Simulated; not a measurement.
System: Os (space group Fm-3m).

How it was computed, with an electronic-structure code: plane-wave DFT, scalar-relativistic PAW made under PBE with cores redone for the functional, no dispersion; the given relaxed cell is scaled uniformly, energy at zero smearing counts from the unscaled cell, pressure at the given Fermi-Dirac smearing is positive in compression. All runs: no spin polarisation.

| setting | value |
| --- | --- |
| smearing width | 0.1 eV |
| k mesh | 16×16×16 |

Settings that differ: r2SCAN: wave cutoff 500 eV; PBE: wave cutoff 420 eV; V(given) differs: r2SCAN 14.08 Å³/atom, PBE 14.35 Å³/atom.

Predict the energy change per atom against V/V(given), with one curve for each functional. The cases: r2SCAN; PBE.

The fitted equilibrium volumes, smallest first, are r2SCAN 14.07, PBE 14.33 Å³/atom. The fitted bulk moduli, smallest first, are PBE 390, r2SCAN 419 GPa.

r2SCAN:
| V/V(given) | energy change per atom (meV) |
| --- | --- |
| 0.88 | 333 |
| 0.92 | 135 |
| 0.96 | 30 |
| 1.00 | 0 |
| 1.04 | 29 |
| 1.08 | 104 |
| 1.12 | 217 |

PBE:
| V/V(given) | energy change per atom (meV) |
| --- | --- |
| 0.88 | 315 |
| 0.92 | 127 |
| 0.96 | 28 |
| 1.00 | 0 |
| 1.04 | 27 |
| 1.08 | 99 |
| 1.12 | 206 |

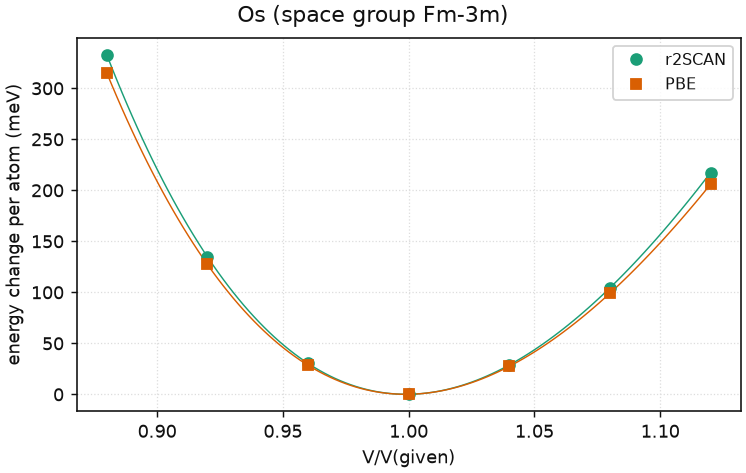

Wall time of the runs: PBE equation of state (7 runs), 2.2 to 3.5 s each; r2SCAN equation of state (7 runs), 4.1 to 9.4 s each. They ran on one thread of Intel Xeon Platinum 8259CL (Skylake/Cascade Lake). Each time covers all that its run computed. The hosts were shared with other jobs. The program was a development build.
